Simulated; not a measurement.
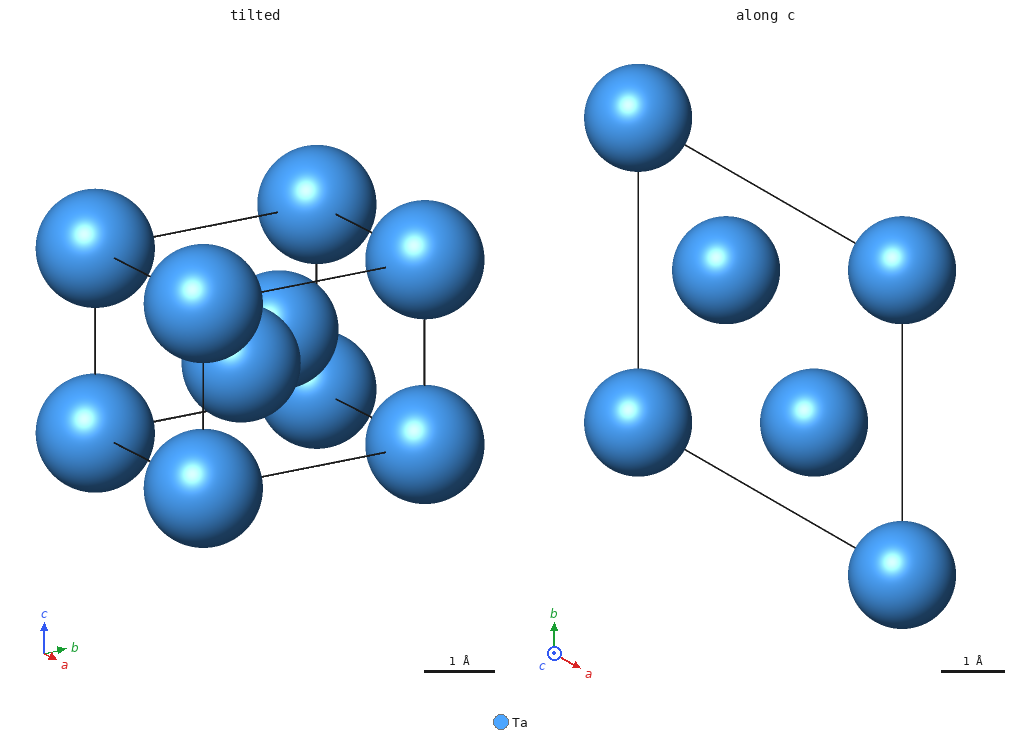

Spheres-only drawing of the structure, looking slightly off an axis and along the c axis. Lines trace the edges of the conventional unit cell.

**Determine the atoms per cell.**

3 (tantalum), counting shared atoms by their share.

**What lattice type does the structure have?**

Primitive hexagonal.

**Space group?**

P6/mmm (No. 191), with Ta on 1a and Ta on 2d.

Starting structure: a textbook structure type filled with this element (whether it is the usual form wasn't checked). It was relaxed with the program, DFT r2SCAN, scalar-relativistic, plane waves, PAW.

The r2SCAN cell relaxation behind this (3 atoms in its input) took 2.2 min of wall time on one thread (processor not recorded). The program was a development build.
